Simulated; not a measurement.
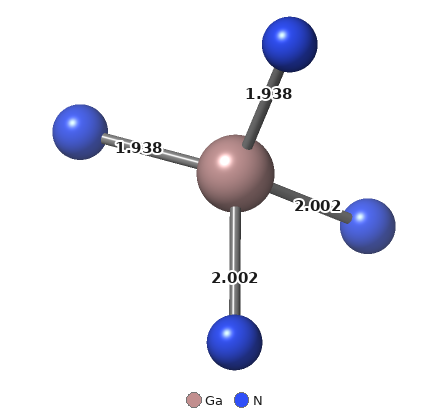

The surroundings of site Ga1 (at 0.679, 0.679, 0.000) in GaN in space group P4_2/mnm, with bond lengths in Å.

The cell is taken from the geometry relaxed with DFT PBE, scalar-relativistic, plane waves, PAW; the starting structure was generated, so it need not be a known form of this composition.

```
CELL_PARAMETERS angstrom
5.53501 0.00000 0.00000
0.00000 5.53501 0.00000
0.00000 0.00000 3.21407
ATOMIC_POSITIONS crystal
Ga 0.67942 0.67942 0.00000
Ga 0.17942 0.82058 0.50000
Ga 0.82058 0.17942 0.50000
Ga 0.32058 0.32058 0.00000
N 0.81780 0.81780 0.50000
N 0.18220 0.18220 0.50000
N 0.68220 0.31780 0.00000
N 0.31780 0.68220 0.00000
```

Bond valence s = exp((R0 − d)/b), R0 fitted to published crystal structures with b = 0.37 Å; R0 in Å: Ga3+–N 1.897.

Q: Calculate the bond-valence sum of Ga1 from the bonds drawn.

A: 2 × 0.895 + 2 × 0.753 = 3.30 v.u., against a formal valence of 3: overbonded (bonds short for this ion) by 0.30.

Q: And over the whole structure?

A:
```json
{"site": "Ga1", "x, y, z": "0.679, 0.679, 0.000", "formal valence": "+3", "bond-valence sum": "3.36", "difference": "0.36"}
{"site": "N1", "x, y, z": "0.818, 0.818, 0.500", "formal valence": "−3", "bond-valence sum": "3.36", "difference": "0.36"}
```

These sums include all anions within 5 Å. The global instability index (root mean square of the differences over all atoms) is 0.36 v.u.: above 0.2, which by the usual rule of thumb marks a strained structure, or a parameter that doesn't suit the bond. Cells relaxed with PBE tend to have slightly long bonds, which would lower such sums; a cell held at other lengths needn't follow.

The PBE cell relaxation behind this (8 atoms in its input) took 54 s on one thread of Arm Neoverse V1, with a peak memory of 0.45 GiB. The command was `dft run input.yaml --threads 1 --pin off --max-ram 2560MiB --backend cpu --events-out ev --progress --plain --runs-dir out`. The host was shared, and the program was a development build.
